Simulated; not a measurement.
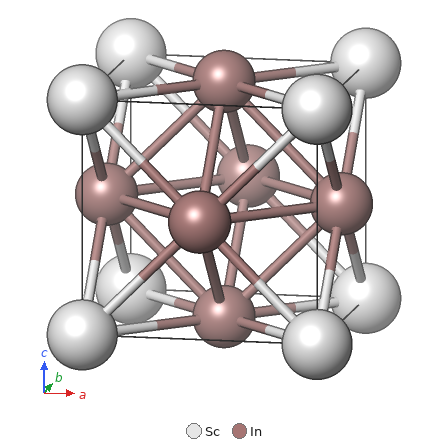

System: ScIn₃, space group Pm-3m (No. 221) (cell built by us, not taken from a database). The picture shows the conventional cell.

Input file:
```
crystal:
  lattice:
    - [4.4536226709, 0.0, 0.0]
    - [0.0, 4.4536226709, 0.0]
    - [0.0, 0.0, 4.4536226709]
  atoms:
    - { symbol: Sc, position: [0.0, 0.0, 0.0] }
    - { symbol: In, position: [0.0, 0.5, 0.5] }
    - { symbol: In, position: [0.5, 0.5, 0.0] }
    - { symbol: In, position: [0.5, 0.0, 0.5] }
basis:
  ecutwfc: 420
  ecutrho_ratio: 4
kpoints:
  mp_grid: { grid: [8, 8, 8] }
hamiltonian:
  xc: pbesol
scf:
  occupations: { method: gaussian, width: 0.15 }
output: {}
phonons:
  method: fd
  supercell: [2, 2, 2]
  qpath:
    path:
      - [[0.0, 0.0, 0.0], [0.0, 0.5, 0.0], [0.5, 0.5, 0.0], [0.0, 0.0, 0.0], [0.5, 0.5, 0.5], [0.0, 0.5, 0.0]]
      - [[0.5, 0.5, 0.5], [0.5, 0.5, 0.0]]
    npoints: 6
  temperatures: { t_min: 0, t_max: 1000, t_step: 100 }
```

Launched with:
```bash
dft run input.yaml --threads 4 --pin off --max-ram 8192MiB --backend cpu --events-out ev --progress --plain --runs-dir out
```

Method: plane-wave density functional theory, PAW datasets, Gaussian smearing 0.15 eV: harmonic lattice thermodynamics at fixed volume from displacements in the supercell given; kB is Boltzmann's constant. Level: PBEsol, no spin polarisation.

- PAW set: soft_2
- wave cutoff: 420 eV
- symmetry use: detected
- k mesh of unit cell: 8×8×8
- supercell: (2, 2, 2)

What does the calculation give for the phonon free energy and phonon entropy against temperature? The temperature takes the values 100, 200, 300, 400, 500, 600, 700, 800, 900, 1000 K.

The phonon free energy falls from 14 meV/atom at temperature 100 K to −489 meV/atom at 1000 K. The phonon entropy rises from 2.109 kB/atom at temperature 100 K to 8.678 kB/atom at 1000 K. The zero point phonon energy is 21.1 meV/atom.

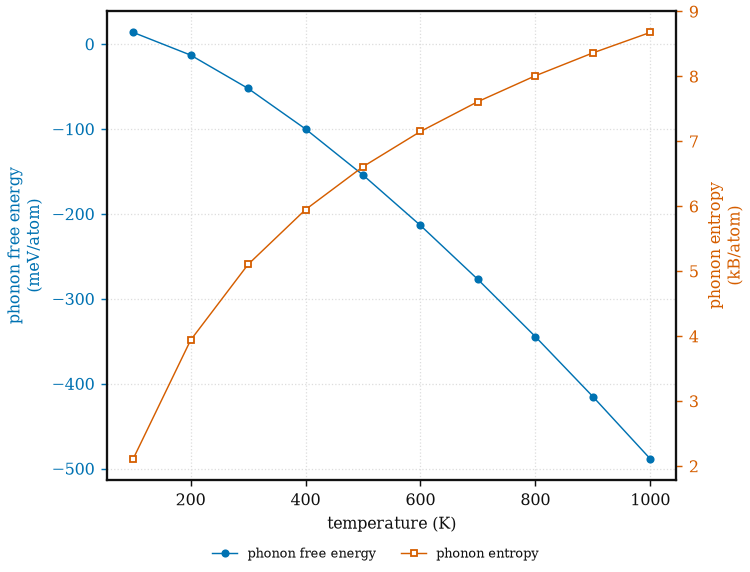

Keep in mind: a metal or a gap under 0.1 eV, low and unstable modes depend on mesh and smearing.

Time and hardware: the PBEsol phonon run behind this took 3.1 min (wall time) on 4 threads of Arm Neoverse V2, with a peak memory of 5.2 GiB. The host was shared with other jobs. The program was a development build.
